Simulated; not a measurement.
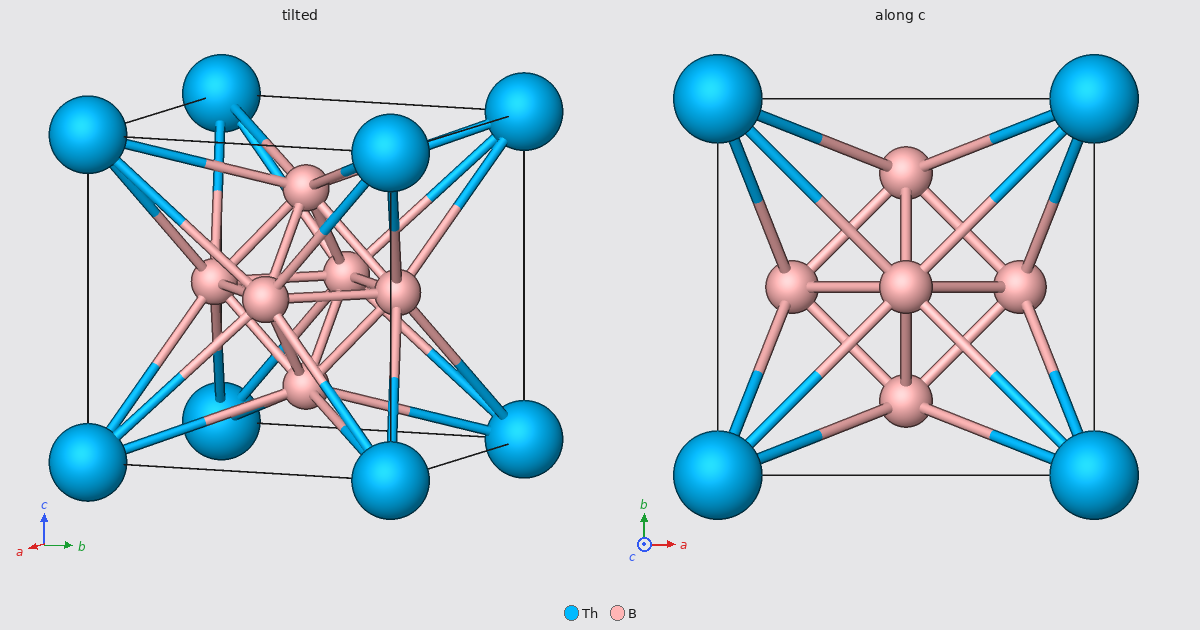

This ball-and-stick model is shown slightly off an axis and along the c axis. The lines enclose the conventional unit cell; boundary atoms appear with their images. Cell: a = 4.11 Å, b = 4.11 Å, c = 4.11 Å, α = 90.00°, β = 90.00°, γ = 90.00°.

Starting structure: a structure type known for this compound. Earlier steps of the study may have refined or changed the cell and positions. It was run through an electronic-structure code as a DFT input.

Q: Summary of the structure:

A: The material is ThB6. The atoms follow space group Pm-3m (No. 221); the Bravais lattice is primitive cubic. The structure is of the kind named CaB₆ type. Cell content 1 Th, 6 B; Z = 1. Th is coordinated by 24 B at about 3.0 Å. Each B is bonded to five B and four Th (about 1.6 to 1.8 Å to B, 3.0 Å to Th). The bonds build a three-dimensional framework.

Calculation details: DFT PBE, scalar-relativistic, plane waves, PAW; plane waves up to 420 eV, k-point mesh 8×8×8, Gaussian smearing of 0.05 eV, no spin polarisation.

Q: What is the electronic character?

A: No gap: in this calculation bands cross the Fermi level.

Q: What are the atomic charges by Bader's partition?

A: Th +1.97 e; B -0.33 e.

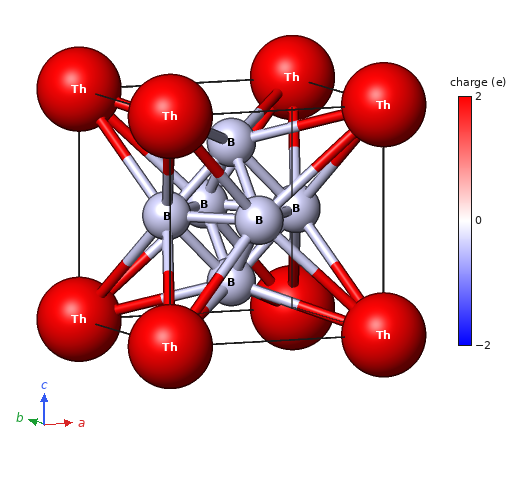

The atoms coloured by those charges. The run's cell of 7 atoms is drawn.

Q: Does the calculation find this structure at rest?

A: Yes. All forces vanish to within 0.01 eV/Å. The pressure is 0.0 GPa, close to zero.

The PBE single point behind this (7 atoms in its input) took 16 s of wall time on 4 threads of Arm Neoverse V1, with a peak memory of 0.42 GiB. Command: `dft run input.yaml --threads 4 --pin off --max-ram 8192MiB --backend cpu --events-out ev --progress --plain --runs-dir out`. The host was shared, and the program was a development build.
